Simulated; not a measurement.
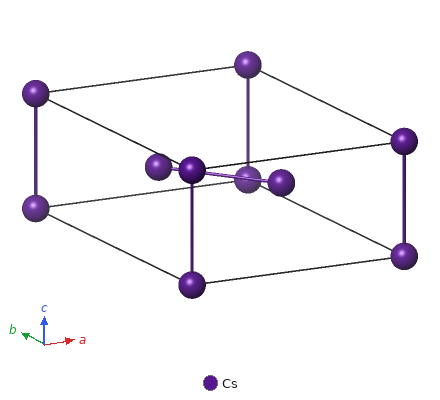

Cs (P6/mmm, No. 191): the end point of a relaxation with DFT, PBE, plane waves (420 eV) with PAW, scalar-relativistic; the starting structure was generated, so it need not be a known form of this composition.

```cif
data_structure
_symmetry_space_group_name_H-M 'P6/mmm'
_symmetry_Int_Tables_number 191
_cell_length_a 8.7833
_cell_length_b 8.7833
_cell_length_c 5.2769
_cell_angle_alpha 90.000
_cell_angle_beta 90.000
_cell_angle_gamma 120.000
_cell_volume 352.56
loop_
_atom_site_label
_atom_site_type_symbol
_atom_site_symmetry_multiplicity
_atom_site_Wyckoff_symbol
_atom_site_fract_x
_atom_site_fract_y
_atom_site_fract_z
_atom_site_occupancy
Cs1 Cs 1 a 0.00000 0.00000 0.00000 1
Cs2 Cs 2 d 0.33333 0.66667 0.50000 1
```

**What will a Z-contrast image along [101] show? Simulation: incoherent imaging, intensity Z^1.8 per atom, probe width 1.30 Å, thin sample. The probe carries 25 % of its weight in a tail 2.5 times as wide. The display is stretched by a gamma of 0.65; percentages refer to the linear signal. Shot noise was added.**

The columns repeat on a centred rectangular net of 4.52 × 15.21 Å (plane group c2mm). All columns are alike (Cs). The shortest distance between visible columns is 2.54 Å in projection. Along the beam the structure repeats every 10.25 Å (by the cell; the image doesn't show it).

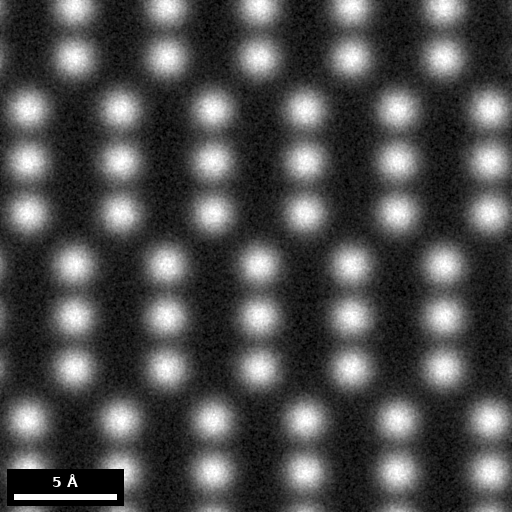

The simulated image.

The PBE relaxation behind this (3 atoms in its input) needed 47 s of wall time on one thread (processor not recorded). The program was a development build.
